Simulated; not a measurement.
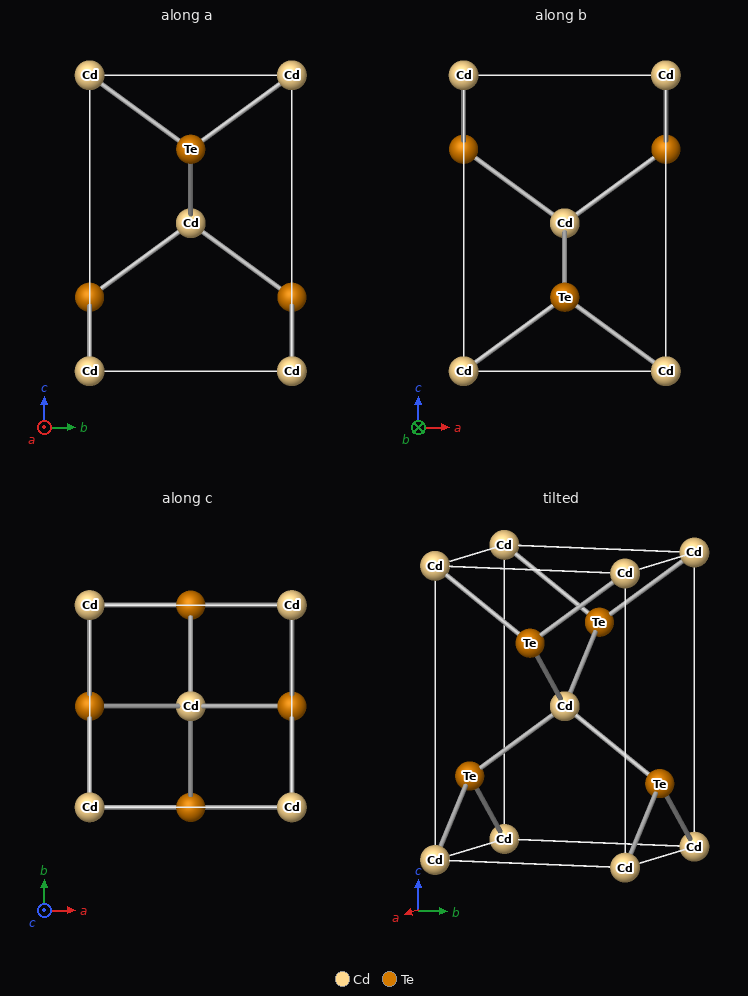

Ball-and-stick representation of a periodic structure, projected along the a axis, along the b axis, along the c axis and slightly off an axis. Atoms at the boundary of the conventional unit cell (the box) are drawn once for each face, edge or corner they touch.

Lattice parameters: a = 4.4836 Å, b = 4.4836 Å, c = 6.5599 Å, α = 90.000°, β = 90.000°, γ = 90.000°.

Express the structure as a CIF in P1 with every atom of the cell.

Answer.
```cif
data_structure
_symmetry_space_group_name_H-M 'P 1'
_symmetry_Int_Tables_number 1
_cell_length_a 4.4836
_cell_length_b 4.4836
_cell_length_c 6.5599
_cell_angle_alpha 90.000
_cell_angle_beta 90.000
_cell_angle_gamma 90.000
_cell_volume 131.87
loop_
_atom_site_label
_atom_site_type_symbol
_atom_site_fract_x
_atom_site_fract_y
_atom_site_fract_z
_atom_site_occupancy
Cd1 Cd 0.0000 0.0000 0.0000 1
Te1 Te 0.5000 0.0000 0.2500 1
Cd2 Cd 0.5000 0.5000 0.5000 1
Te2 Te 0.0000 0.5000 0.7500 1
```

The structure was taken from a structure type filled with these elements by a generator (whether the compound takes this form wasn't checked). The cell was then strained or its atoms displaced on purpose. It was the input of a calculation with the program.

At this level of theory the cell isn't at rest (compressed, at 4 GPa), so its distances can differ from those at equilibrium, the more so the softer the solid.

Cost: the PBE single point behind this (2 atoms in its input) took 1.2 s on 4 threads (processor not recorded). The program was a development build.
